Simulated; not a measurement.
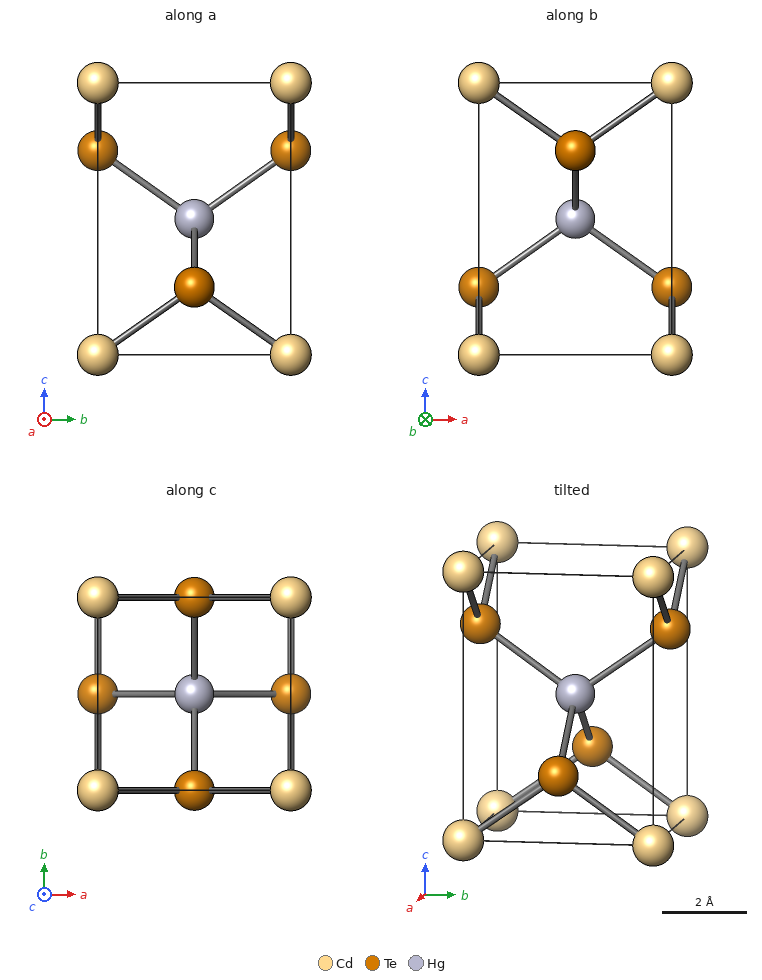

We look at a ball-and-stick model of the crystal along the a axis, along the b axis, along the c axis and slightly off an axis. The lines enclose the conventional unit cell; boundary atoms appear with their images.

Lattice parameters: a = 4.6483 Å, b = 4.6483 Å, c = 6.5495 Å, α = 90.000°, β = 90.000°, γ = 90.000°.

Record the structure as a CIF with its space group and independent sites, with free fractional coordinates to two decimals.

```cif
data_structure
_symmetry_space_group_name_H-M 'P -4 m 2'
_symmetry_Int_Tables_number 115
_cell_length_a 4.6483
_cell_length_b 4.6483
_cell_length_c 6.5495
_cell_angle_alpha 90.000
_cell_angle_beta 90.000
_cell_angle_gamma 90.000
_cell_volume 141.51
loop_
_atom_site_label
_atom_site_type_symbol
_atom_site_symmetry_multiplicity
_atom_site_Wyckoff_symbol
_atom_site_fract_x
_atom_site_fract_y
_atom_site_fract_z
_atom_site_occupancy
Cd1 Cd 1 a 0.00 0.00 0.00 1
Te1 Te 2 g 0.00 0.50 0.25 1
Hg1 Hg 1 c 0.50 0.50 0.50 1
```

The cell started as a structure type filled with these elements by a generator (whether the compound takes this form wasn't checked). Earlier steps of the study may have refined or changed the cell and positions. It was run through an electronic-structure code as a DFT input.
